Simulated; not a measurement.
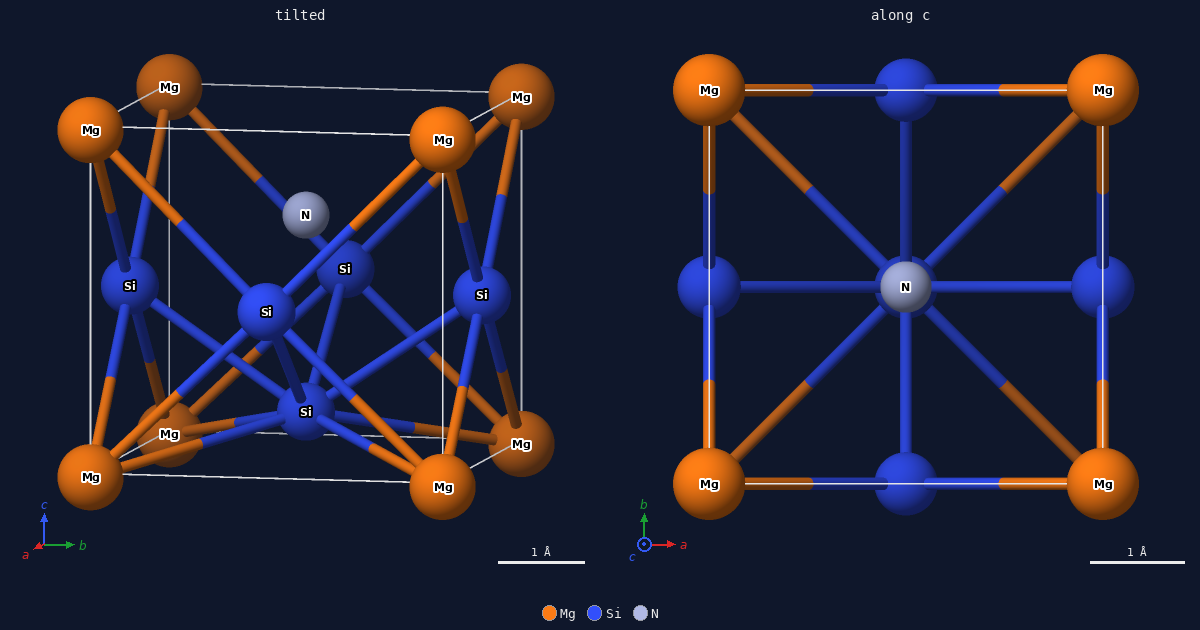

Drawn in the ball-and-stick manner and seen slightly off an axis and along the c axis. Thin lines show the conventional unit cell, with boundary atoms drawn in all their periodic places. Cell: a = 4.20 Å, b = 4.20 Å, c = 4.07 Å, α = 90.00°, β = 90.00°, γ = 90.00°.

Provenance: a structure type filled with these elements by a generator (whether the compound takes this form wasn't checked). Earlier steps of the study may have refined or changed the cell and positions. The program was used for an electronic-structure calculation on it.

### What structure is drawn here?

The structure is one of MgSi3N. The symmetry is that of P4mm (No. 99), on a primitive tetragonal lattice. The cell has 5 atoms, namely 1 Mg, 3 Si, 1 N. With all contacts inside bonding distance counted, the coordination numbers are Mg 12, Si 6 to 9 (mean 7.0) and N 1.

Results below were computed with DFT PBE, scalar-relativistic, plane waves, PAW; the settings were an energy cutoff of 420 eV, a 10×10×10 mesh of k-points, Gaussian smearing of 0.1 eV, no spin polarisation.

### Classify it as metallic or gapped, with the value.

No gap: in this calculation bands cross the Fermi level.

### Predict the Bader charges.

Mg +1.54 e; Si -0.05 to +0.39 e; N -1.83 e.

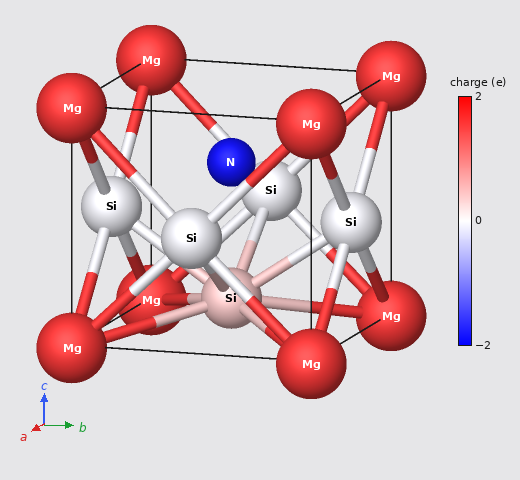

The atoms coloured by those charges. The run's cell of 5 atoms is drawn.

### Is the structure relaxed at this level of theory?

Yes. All forces vanish to within 0.01 eV/Å. The pressure is 0.0 GPa, close to zero.

Cost: the PBE single point behind this (5 atoms in its input) took 1.9 min (wall time) on one thread of Intel Xeon at 2.7 GHz, with a peak memory of 0.53 GiB. Launch command: `dft run input.yaml --threads 1 --pin off --max-ram 2560MiB --backend cpu --events-out ev --progress --plain --runs-dir out`. The host was shared, and the program was a development build.
